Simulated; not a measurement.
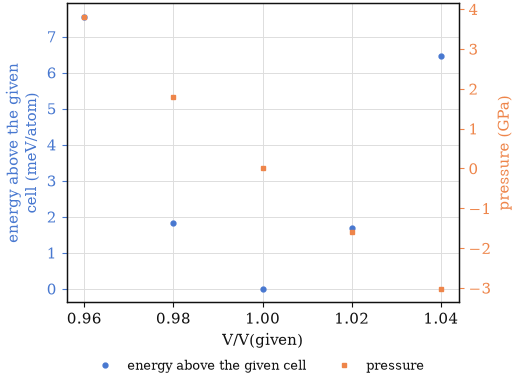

Computed with an electronic-structure code: plane-wave density functional theory, PAW datasets, Gaussian smearing 0.05 eV: equation of state, the given zero-pressure cell scaled in volume with shape and atoms relaxed (as far as symmetry leaves them free). Level: revPBE with D3(BJ), collinear spin. Hubbard U_eff: Yb 6 eV. The state reached is ferromagnetic.

exact exchange fraction 0; fraction rule fixed; exchange screening 0 1/Å; wave cutoff 420 eV; k mesh 8×8×8.

The given structure:
```cif
data_structure
_symmetry_space_group_name_H-M 'P 1'
_symmetry_Int_Tables_number 1
_cell_length_a 6.7667
_cell_length_b 6.7667
_cell_length_c 6.7667
_cell_angle_alpha 29.382
_cell_angle_beta 29.382
_cell_angle_gamma 29.382
_cell_volume 66.00
loop_
_atom_site_label
_atom_site_type_symbol
_atom_site_fract_x
_atom_site_fract_y
_atom_site_fract_z
_atom_site_occupancy
Rb1 Rb 0.50000 0.50000 0.50000 1
Yb1 Yb 0.00000 0.00000 0.00000 1
O1 O 0.27494 0.27494 0.27494 1
O2 O 0.72506 0.72506 0.72506 1
```

Caption: Energy above the given cell and pressure against V/V(given) for RbYbO₂, space group R-3m (No. 166) (cell built by us, not taken from a database).

V(given) is 16.50 Å³/atom.

The energy above the given cell is 7.54 meV/atom at V/V(given) 0.96 and 6.47 meV/atom at 1.04; the lowest computed point is at V/V(given) 1.00 (0.00 meV/atom). The pressure falls from 3.80 GPa at V/V(given) 0.96 to −3.02 GPa at 1.04, and changes sign near 1.00. The bulk modulus is 84.6 GPa. The bulk modulus pressure slope is 4.97. The gap on the k mesh is 2.03 eV.

Note: no spin-orbit coupling, which matters for these elements; state of the open shells carried from another run.

Timing: 5 of the runs behind this (inputs of 4 atoms) needed 28 to 33 s of wall time each (median 31 s), on 4 threads of Arm Neoverse V1. Launch command: `dft run input.yaml --threads 4 --pin off --max-ram 6144MiB --backend cpu --events-out ev --progress --plain --runs-dir out`. The hosts were shared, and the program was a development build.
